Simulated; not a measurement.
System: Na, space group Im-3m (No. 229).

Starting cell:
```
CELL_PARAMETERS angstrom
2.96915 1.71424 1.20988
-2.96915 1.71424 1.20988
0.00000 -3.42848 1.20988
ATOMIC_POSITIONS crystal
Na 0.00000 0.00000 0.00000
```

Input of one of the runs behind the figure:
```
crystal:
  lattice:
    - [2.8695505607, 1.6567357887, 1.2970216366]
    - [-2.8695505607, 1.6567357887, 1.2970216366]
    - [0.0, -3.3134715773, 1.2970216366]
  atoms:
    - { symbol: Na, position: [0.0, 0.0, 0.0] }
basis:
  ecutwfc: 420
kpoints:
  mp_grid: { grid: [18, 18, 18] }
hamiltonian:
  xc: pbe
scf:
  occupations: { method: gaussian, width: 0.1 }
output:
  forces: true
  stress: true
  eigenvalues: true
relax:
  adjacent_minimum: "off"
  f_tol: 0.01
  max_steps: 80
  cell: { stress_tol: 0.05 }
```

Launched with:
```bash
dft run input.yaml --threads 1 --pin off --max-ram 2560MiB --backend cpu --events-out ev --progress --plain --runs-dir out
```

Method: third-order Birch-Murnaghan fit to density functional energies at scaled volumes of the given relaxed cell, shape and atoms relaxed at each volume (as far as symmetry leaves them free); energies count from the fitted minimum; plane waves with PAW datasets, Γ-centred k mesh. Level: PBE, no spin polarisation.

wave cutoff 420 eV; k mesh 18×18×18; occupations Gaussian; smearing width 0.1 eV.

Predict the energy above the minimum and pressure against volume. The volume takes the values 32.515, 33.623, 34.732, 35.840, 36.949, 38.057, 39.165, 40.643 Å³/atom.

A third-order Birch–Murnaghan fit gives V0 = 36.93 Å³/atom, B0 = 7.79 GPa and B′ = 3.7. The energy above the minimum is 15.7 meV/atom at volume 32.515 Å³/atom and 7.8 meV/atom at 40.643 Å³/atom; the lowest computed point is at volume 36.949 Å³/atom (0.0 meV/atom), and no other minimum shows. The pressure falls from 1.26 GPa at volume 32.515 Å³/atom to −0.62 GPa at 40.643 Å³/atom, and changes sign near 36.9 Å³/atom. The solid is metallic at every point.

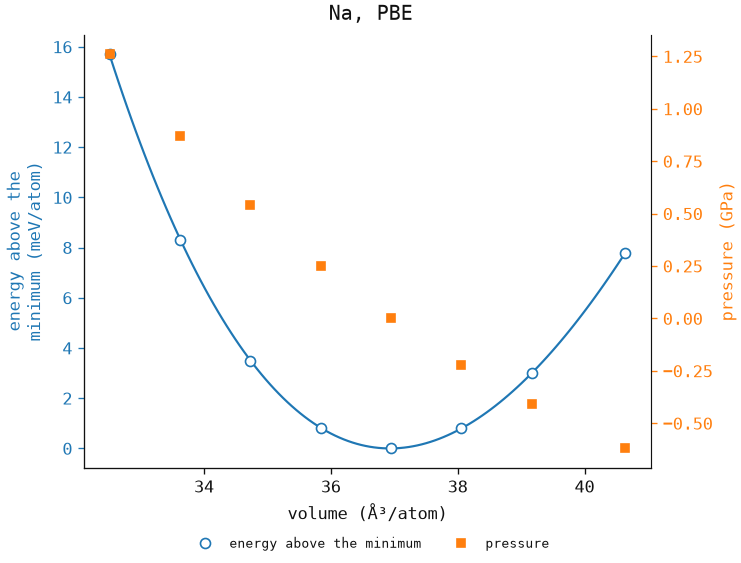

Wall time of the runs, where recorded: PBE fixed-volume relaxation (7 runs), 13 to 18 s each; PBE cell relaxation, 44 s. They ran on one thread of Intel Xeon Platinum 8488C (Sapphire Rapids). This isn't a like-for-like benchmark. The hosts were shared with other jobs. The program was a development build.
